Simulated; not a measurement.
System: K (space group Fd-3m).

Calculation: plane-wave DFT, scalar-relativistic PAW made under PBE with cores redone for the functional, no dispersion; the given relaxed cell is scaled uniformly, energy at zero smearing counts from the unscaled cell, pressure at the given Fermi-Dirac smearing is positive in compression. All runs: no spin polarisation.

```tsv
setting	value
wave cutoff	420 eV
smearing width	0.1 eV
```

Settings that differ: LDA: k mesh 7×7×7; BLYP: k mesh 6×6×6; V(given) differs: LDA 96.29 Å³/atom, BLYP 130.98 Å³/atom.

Predict the energy change per atom against V/V(given), with one curve for each functional. The cases: LDA; BLYP.

The fitted equilibrium volumes, smallest first, are LDA 95.9, BLYP 133.9 Å³/atom. The fitted bulk moduli, smallest first, are BLYP 0.94, LDA 1.51 GPa.

LDA:
| V/V(given) | energy change per atom (meV) |
| --- | --- |
| 0.88 | 7.23 |
| 0.92 | 2.93 |
| 0.96 | 0.62 |
| 1.00 | 0.00 |
| 1.04 | 0.81 |
| 1.08 | 2.84 |
| 1.12 | 5.91 |

BLYP:
| V/V(given) | energy change per atom (meV) |
| --- | --- |
| 0.88 | 9.25 |
| 0.92 | 4.39 |
| 0.96 | 1.40 |
| 1.00 | 0.00 |
| 1.04 | −0.08 |
| 1.08 | 0.97 |
| 1.12 | 2.95 |

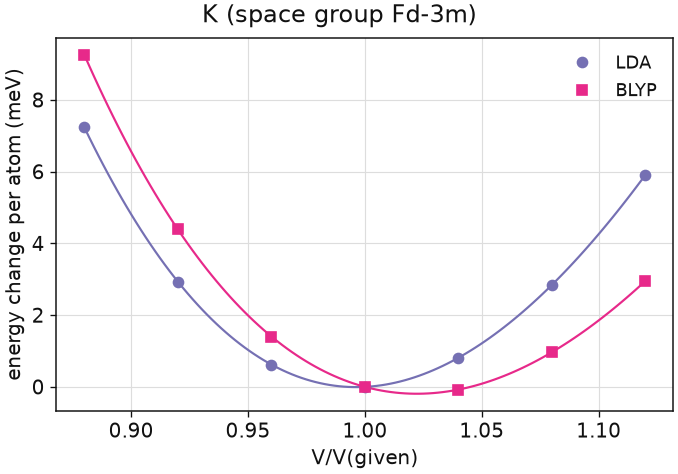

Run times: 14 timed runs behind this (inputs of 2 atoms) took 1.3 to 2.9 s of wall time each (median 1.7 s), on 2 threads (processor not recorded). The program was a development build.
